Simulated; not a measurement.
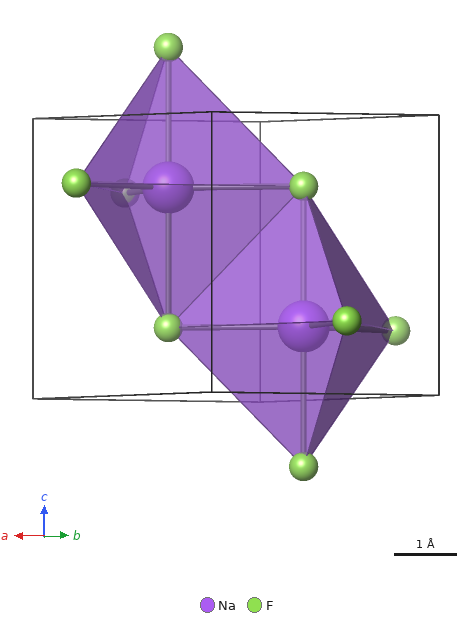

The input geometry (polyhedral view of the cell of the calculation, seen at an oblique angle; polyhedra are completed across the faces of the cell).

Band-structure calculation of NaF

- system: NaF (P6₃/mmc, 4 atoms in the cell)
- method: DFT, r2SCAN, plane waves, PAW, no spin polarisation

The structure was built on a prototype by a generator. The geometry comes from this level: r2SCAN (a point of a series of strains). It belongs to a series of runs on one base structure; here: epitaxial_xy strain +0.3%.

### Log
```
scf.n_extra_bands = 5 over 16 filled bands (N_el = 32.0): the run solves 21 bands
Engine: dft, x86_64-unknown-linux-gnu
Pseudopotentials: kind: paw
Pseudopotential: Na, paw, valence charge 9, recommended cutoff 500 eV (meta_gga), Na.paw
Pseudopotential: F, paw, valence charge 7, recommended cutoff 500 eV (meta_gga), F.paw
Functional definition: r2SCAN
  parameter k0 = 0.174
  parameter k1 = 0.065
  parameter a1 = 4.9479
  exchange = r2scan_x(k0 = k0, k1 = k1, a1 = a1)
  correlation = r2scan_c
Crystal: 4 atoms, lattice volume = 59.263 Å³
Basis set: ecut = 500 eV, 1475 PW (Γ), exchange–correlation on 120×120×144 points (64 copies of the dense FFT grid, shifted against one another)
Bands: 21, of which v1, the nominal top of the filled ones, is band 16 counted from 1 (15 counted from 0)
Symmetry: 24 space group operations
Space group: P63/mmc (ITA 194), of the structure as read, at distance tolerance 3.9e-5 Å
k-points: 76 of 864
Non-local potential: Na, projectors of the file, l = 0: 3, l = 1: 2, l = 2: 1
Non-local potential: F, projectors of the file, l = 0: 2, l = 1: 2, l = 2: 1
PAW form: soft (Blöchl's): semilocal exchange-correlation on the pseudo side does not see the compensation charge
PAW frozen core: Na, regenerated for the run's functional (the file was generated under x = pbe(κ = 0.804, μ = 0.2195149727645171), c = pbe(β = 0.06672455060314922))
PAW frozen core: F, regenerated for the run's functional (the file was generated under x = pbe(κ = 0.804, μ = 0.2195149727645171), c = pbe(β = 0.06672455060314922))
PAW one-centre angular grid: Na, 302 points (default); XC on 339 of its mesh's 2595 points in the sphere
PAW one-centre angular grid: F, 302 points (default); XC on 160 Gauss nodes
Initial density: superposition of atomic densities (neutral atoms: chi_scale 0, normalization atom), corrected by the library's trained network
Initial wavefunctions: pseudopotential atomic-orbital guess
Functional: x = r2scan, c = r2scan; τ floored in thin density (d = 2e-4 eV/Å³)
SCF iter   1: F=—  HF=-4602.421978 eV  |F-HF|=—  |Δ(HF+E_count)|=         —  Δρ=9.51e-3  dr2=3.70e-2  dr2_τ=5.77e-2  ethr=1.77e-3  ⟨swp⟩=4.2  Hψ=6394  notcnv=0  defer=217
preconditioner: auto → Resta (q_TF=auto, 2.462 Å⁻¹)  ε∞=2.0  [insulator: Δε(μ)=6.638 eV  Ē_g=24.994 eV  n_scr=20 (ndim 8)  ℏωp=25.5 eV  f_vac=0.269  ε∞_Penn≈2.0]
SCF iter   2: F=—  HF=-4602.485658 eV  |F-HF|=—  |Δ(HF+E_count)|=   6.37e-2  Δρ=3.54e-3  dr2=2.76e-3  dr2_τ=1.04e-3  ethr=1.16e-4  ⟨swp⟩=3.0  Hψ=3651  notcnv=0  defer=226
SCF iter   3: F=—  HF=-4602.486141 eV  |F-HF|=—  |Δ(HF+E_count)|=   4.83e-4  Δρ=1.19e-3  dr2=6.51e-4  dr2_τ=8.76e-5  ethr=8.63e-6  ⟨swp⟩=3.0  Hψ=2890  notcnv=0  defer=226
SCF iter   4: F=—  HF=-4602.486088 eV  |F-HF|=—  |Δ(HF+E_count)|=   5.33e-5  Δρ=4.36e-4  dr2=4.61e-5  dr2_τ=8.00e-6  ethr=2.04e-6  ⟨swp⟩=2.0  Hψ=2042  notcnv=0  defer=227
SCF iter   5: F=—  HF=-4602.486096 eV  |F-HF|=—  |Δ(HF+E_count)|=   7.83e-6  Δρ=6.51e-5  dr2=1.91e-6  dr2_τ=3.17e-7  ethr=1.44e-7  ⟨swp⟩=2.5  Hψ=2311  notcnv=0  defer=84
SCF iter   6: F=-4602.486099 eV  HF=-4602.486099 eV  |F-HF|=1.44e-8  |Δ(HF+E_count)|=   3.51e-6  Δρ=1.30e-5  dr2=4.81e-8  dr2_τ=1.12e-8  ethr=3.13e-10  ⟨swp⟩=10.9  Hψ=11202  notcnv=0
SCF 1 converged in 6 iterations: F = -4602.486099 eV  dr2 = 4.81e-8
  greatest PAW one-centre occupation: 1.000 electrons in one spin orbital (limit 2), on the Na atom at site 1 (counted from 0), in its partial waves of l = 0
NSCF: frozen V_eff on 6 k-points
SCF converged after 6 iterations
Free energy (F): -4602.486099 eV
Harris-Foulkes:  -4602.486099 eV  (|F-HF|=1.44e-8)
Internal energy: -4602.486099 eV  (E = F + TS)
E sigma→0 (E₀):  -4602.486099 eV
Fermi energy:    -0.812745 eV
--- Per-component energies (eV) ---
  E_band       = -543.738302
  E_kinetic    = 661.475445
  E_local      = -3837.644826  (includes V_loc(G=0)·N_el)
  E_nonlocal   = 377.720410
  E_hartree    = 1409.042652
  E_xc         = -234.408380
  E_vxc        = -346.968164  (∫ρ·V_xc dr)
  E_paw        = -941.345922  (= ΣΔE_a)
  E_vpaw       = -244.086151  (= ΣTr[D̂ρ^β])
  E_aug_tail   = 0.002052  (compensation charges beyond the density's cutoff)
  E_vtau       = 27.688121  (kinetic-family band-sum trace: ∫τ·v_τ [+ j·A + Jᵃ·Aᵃ] dr)
  E_ewald      = -2037.212214
  E_core_change = -0.115318  (= ΣΔE_core)
  E_smearing   = -0.000000  (= −TS)
  E_closure    = -0.000000  (closes the sum)
  Σ components = -4602.486099   (vs F -4602.486099, Δ=0.00e0)
--- Forces (eV/Å), atoms counted from 1 ---
  atom   1  Na     0.00000000    -0.00000000     0.00000000
  atom   2  Na    -0.00000000     0.00000000    -0.00000000
  atom   3  F     -0.00000000     0.00000000    -0.00000000
  atom   4  F      0.00000000    -0.00000000     0.00000000
  max |Σ_I F_I| component: 2.31e-18 eV/Å
--- Stress (GPa, compression-positive) ---
       -0.257749       0.000000       0.000000
        0.000000      -0.257749       0.000000
        0.000000       0.000000       0.036000
  P = ⅓ Tr σ = -0.1598 GPa (-1.598 kbar)
--- Band table (eV; the first three rows and the last of 76) ---
  k-point 0: bands = ["-49.8769", "-49.8604", "-21.0514", "-20.8371", "-20.3661", "-20.3251", "-20.3251", "-20.2772", "-20.2772", "-20.2359", "-1.9088", "-1.4076", "-1.4076", "-1.1052", "-1.1052", "-0.8127", "5.5073", "12.8714", "13.0159", "15.6095", "15.6095"]
  k-point 1: bands = ["-49.8758", "-49.8615", "-21.1139", "-20.9654", "-20.3218", "-20.3218", "-20.2803", "-20.2803", "-20.2327", "-20.1573", "-1.8929", "-1.3894", "-1.3894", "-1.1277", "-1.1277", "-0.9615", "5.8086", "11.0079", "15.0673", "15.7088", "15.7088"]
  k-point 2: bands = ["-49.8727", "-49.8645", "-21.2088", "-21.1408", "-20.3128", "-20.3128", "-20.2888", "-20.2888", "-20.0512", "-20.0258", "-1.8135", "-1.3383", "-1.3383", "-1.2944", "-1.1873", "-1.1873", "6.6261", "9.2912", "16.0296", "16.0296", "17.2861"]
  k-point 75: bands = ["-49.8673", "-49.8673", "-21.4681", "-21.4681", "-20.3198", "-20.3198", "-20.2449", "-20.2449", "-19.7381", "-19.7381", "-2.0054", "-2.0054", "-1.4835", "-1.4835", "-0.9756", "-0.9756", "9.9622", "9.9622", "13.0297", "13.0297", "13.8639"]
```

### File rho_z.tsv
```
# z_ang	rho[e/angstrom^3]
# format = dft-planar-average/11
# lattice	3.879671054	-0.000000000	0.000000000
# lattice	-1.939835527	3.359893692	0.000000000
# lattice	0.000000000	0.000000000	4.546354709
# sites	4
# site	11	0.000000000	2.239929128	1.136588677
# site	11	1.939835527	1.119964564	3.409766032
# site	9	1.939835527	1.119964564	1.136588677
# site	9	0.000000000	2.239929128	3.409766032
0.000000	4.643840e-2
0.126288	5.227443e-2
0.252575	7.237600e-2
0.378863	1.144877e-1
0.505151	2.008772e-1
0.631438	3.848326e-1
0.757726	7.034211e-1
0.884013	1.099068e0
1.010301	1.429952e0
1.136589	1.558366e0
1.262876	1.429952e0
1.389164	1.099068e0
1.515452	7.034211e-1
1.641739	3.848326e-1
1.768027	2.008772e-1
1.894314	1.144877e-1
2.020602	7.237600e-2
2.146890	5.227443e-2
2.273177	4.643840e-2
2.399465	5.227443e-2
2.525753	7.237600e-2
2.652040	1.144877e-1
2.778328	2.008772e-1
2.904616	3.848326e-1
3.030903	7.034211e-1
3.157191	1.099068e0
3.283478	1.429952e0
3.409766	1.558366e0
3.536054	1.429952e0
3.662341	1.099068e0
3.788629	7.034211e-1
3.914917	3.848326e-1
4.041204	2.008772e-1
4.167492	1.144877e-1
4.293779	7.237600e-2
4.420067	5.227443e-2
```

### File v_z.tsv
```
# z_ang	v_es[eV]	v_tot[eV]
# format = dft-planar-average/11
# xc	r2scan
# density_cutoff_ev	2000
# datasets	Na=:simpson_from_first_knot:soft:shift=0	F=:simpson_from_first_knot:soft:shift=0
# lattice	3.879671054	-0.000000000	0.000000000
# lattice	-1.939835527	3.359893692	0.000000000
# lattice	0.000000000	0.000000000	4.546354709
# sites	4
# site	11	0.000000000	2.239929128	1.136588677
# site	11	1.939835527	1.119964564	3.409766032
# site	9	1.939835527	1.119964564	1.136588677
# site	9	0.000000000	2.239929128	3.409766032
0.000000	5.795100e0	6.412803e-1
0.126288	5.731774e0	4.467266e-1
0.252575	5.511808e0	-2.093768e-1
0.378863	5.127974e0	-1.192286e0
0.505151	4.031629e0	-3.368931e0
0.631438	2.024506e0	-6.650214e0
0.757726	-3.400005e-1	-1.010605e1
0.884013	-2.555480e0	-1.317308e1
1.010301	-4.092272e0	-1.511065e1
1.136589	-4.629669e0	-1.580058e1
1.262876	-4.092272e0	-1.511065e1
1.389164	-2.555480e0	-1.317308e1
1.515452	-3.400005e-1	-1.010605e1
1.641739	2.024506e0	-6.650214e0
1.768027	4.031629e0	-3.368931e0
1.894314	5.127974e0	-1.192286e0
2.020602	5.511808e0	-2.093768e-1
2.146890	5.731774e0	4.467266e-1
2.273177	5.795100e0	6.412803e-1
2.399465	5.731774e0	4.467266e-1
2.525753	5.511808e0	-2.093768e-1
2.652040	5.127974e0	-1.192286e0
2.778328	4.031629e0	-3.368931e0
2.904616	2.024506e0	-6.650214e0
3.030903	-3.400005e-1	-1.010605e1
3.157191	-2.555480e0	-1.317308e1
3.283478	-4.092272e0	-1.511065e1
3.409766	-4.629669e0	-1.580058e1
3.536054	-4.092272e0	-1.511065e1
3.662341	-2.555480e0	-1.317308e1
3.788629	-3.400005e-1	-1.010605e1
3.914917	2.024506e0	-6.650214e0
4.041204	4.031629e0	-3.368931e0
4.167492	5.127974e0	-1.192286e0
4.293779	5.511808e0	-2.093768e-1
4.420067	5.731774e0	4.467266e-1
```

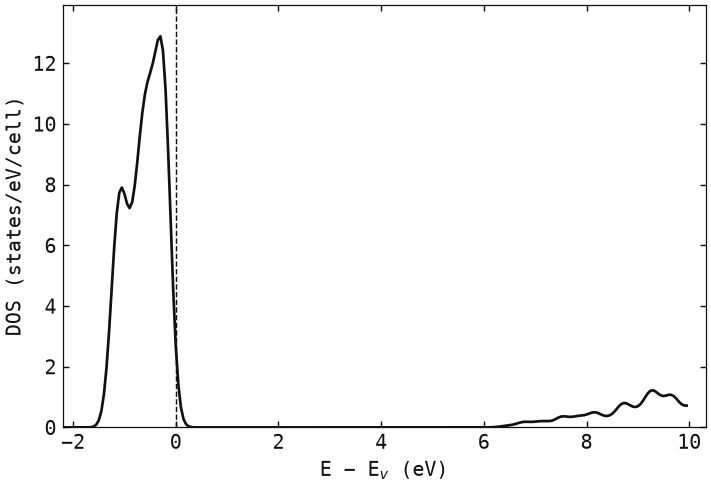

Density of states (the curve is built from the levels of the k mesh with Gaussians 0.3 eV wide, which also blur the band edges), with energies from the valence-band top. There is a gap of 6.32 eV on the k-point mesh. Small ripples come from the finite k-point mesh.

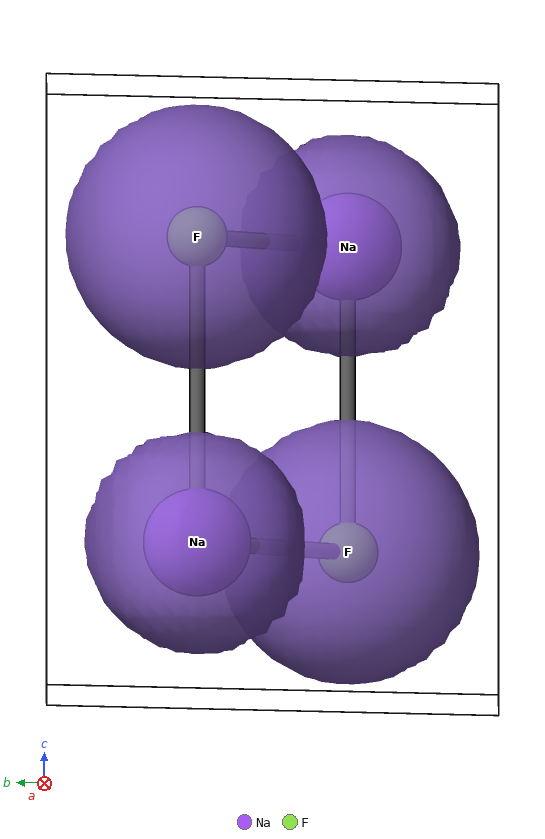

Isosurface of the valence charge density (pseudo) at 0.3 e/Å³ (purple), seen at an oblique angle. Sticks mark near contacts. The outline is the cell set on symmetry axes. At this value the density breaks into separate islands; it holds about 90 % of the electrons treated as valence (semicore included). It is pinched off along the Na–F (2.24 Å) contacts. On the grid the lowest density along these lines, outside the cores, is 0.16 e/Å³ (Na–F, 2.24 Å). In a PAW calculation such maps are meaningful between the atoms, not at the nuclei.

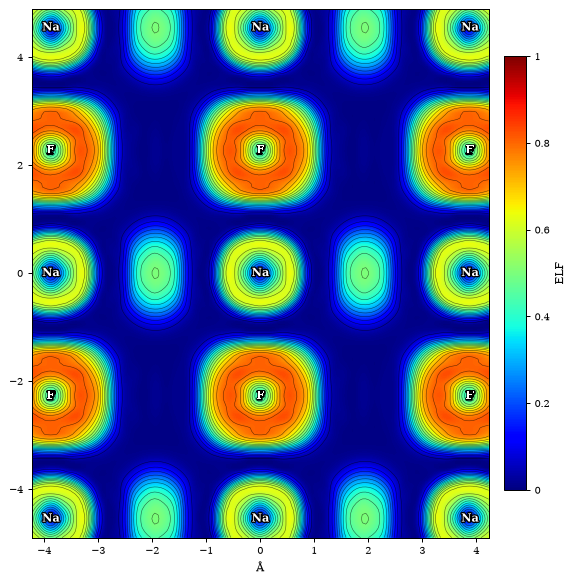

ELF on the (100) plane of the conventional cell. The plane passes through Na and F nuclei. The strong features right at Na lie inside the PAW spheres (semicore, d or f shells) and say nothing about bonding.

The run was set up as follows.

### The input
```yaml
crystal:
  lattice:
    - [3.8796710545, 0.0, 0.0]
    - [-1.9398355272, 3.3598936915, 0.0]
    - [0.0, 0.0, 4.546354709]
  atoms:
    - { symbol: Na, position: [0.3333333333, 0.6666666667, 0.25] }
    - { symbol: Na, position: [0.6666666667, 0.3333333333, 0.75] }
    - { symbol: F, position: [0.6666666667, 0.3333333333, 0.25] }
    - { symbol: F, position: [0.3333333333, 0.6666666667, 0.75] }
kpoints:
  mp_grid: { grid: [12, 12, 6] }
  band_path:
    path:
      - [0.0, 0.0, 0.0]
      - [0.5, 0.0, 0.0]
      - [0.3333333333, 0.3333333333, 0.0]
      - [0.0, 0.0, 0.5]
      - [0.5, 0.0, 0.5]
      - [0.3333333333, 0.3333333333, 0.5]
    npoints: 1
hamiltonian:
  xc: r2scan
scf:
  occupations: { method: fixed }
  n_extra_bands: 5
output:
  forces: true
  stress: true
  eigenvalues: true
  write_density: true
  write_potential: true
  elf: true
  volumetric_format: npy
```

Launch command:
```bash
dft run input.yaml --threads 4 --pin off --max-ram 3686MiB --backend cpu --events-out ev --progress --plain --runs-dir out
```

### Summary

```tsv
quantity	value
outcome	converged
space group (tolerance 0.01 Å)	P6₃/mmc (194)
electrons treated	32
free energy	−4602.4861 eV
Fermi energy	−0.813 eV
gap on the k-point mesh	6.32 eV
pressure	−0.16 GPa
largest force (length of the vector)	under 0.001 eV/Å
hardware	4 threads of an x86-64 CPU, shared host
wall time	8.6 s (CPU time 26 s)
peak memory	0.55 GiB
```
